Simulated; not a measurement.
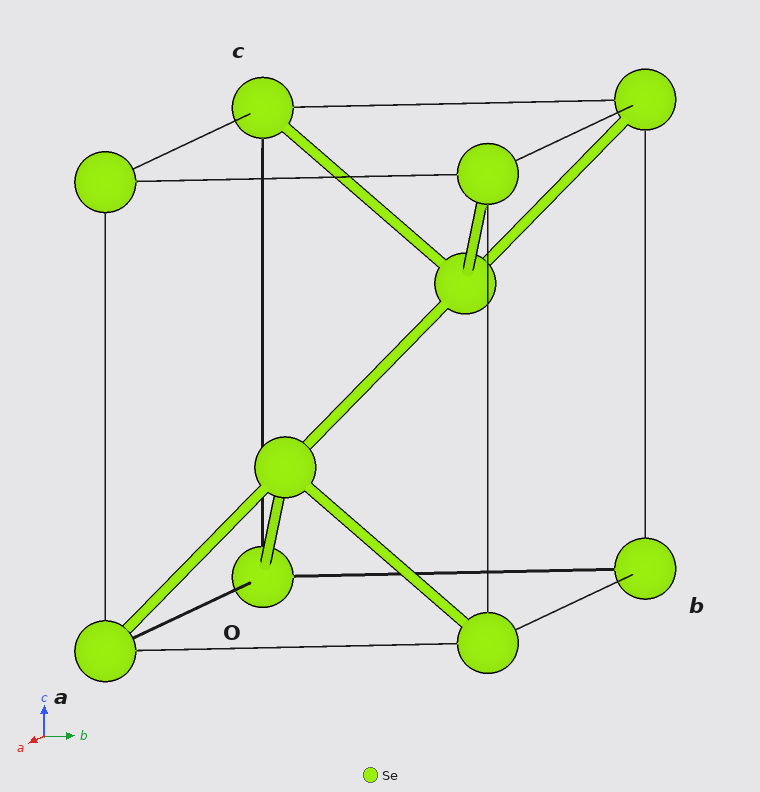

Crystal: Se, the end point of a relaxation with DFT PBEsol, scalar-relativistic, plane waves, PAW; the starting structure was generated, so it need not be a known form of this composition. One unit cell is drawn above. Geometry calculated from the standardised cell; symmetry tolerance 0.002 Å.

```
Se
1.0
     3.91256    0.00000    0.00000
    -1.95628    3.38838    0.00000
     0.00000    0.00000    4.88390
Se
3
Direct
  0.00000 0.00000 0.00000
  0.66667 0.33333 0.33333
  0.33333 0.66667 0.66667
```

**What is its point group?**

-3m (D3d), order 12, trigonal system: one threefold axis, three twofold axes, three mirror planes, an inversion centre.

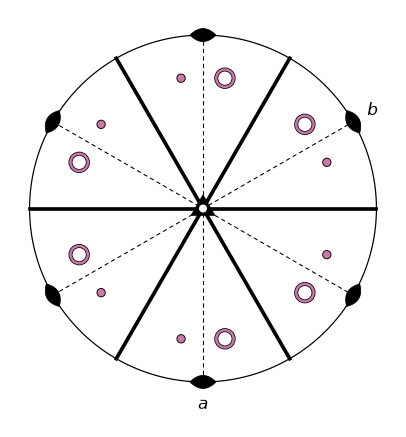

Stereographic projection: filled dots lie in the upper hemisphere, open rings in the lower; heavy lines are mirror planes (a heavy rim: a mirror in the plane of the page); lens, triangle, square and hexagon are 2-, 3-, 4- and 6-fold axes, a lens in an open square is −4, a triangle in an open hexagon −6; thin dashed diameters join the ends of axes that lie in the page; a small open circle marks inversion. The poles are one general form. The c axis points at the viewer.

**What does this class allow?**

Class -3m is centrosymmetric, so neither piezoelectric nor pyroelectric; it is not chiral. Its Laue class is -3m.

The PBEsol cell relaxation behind this took 11 s (wall time) on one thread (processor not recorded). The program was a development build.
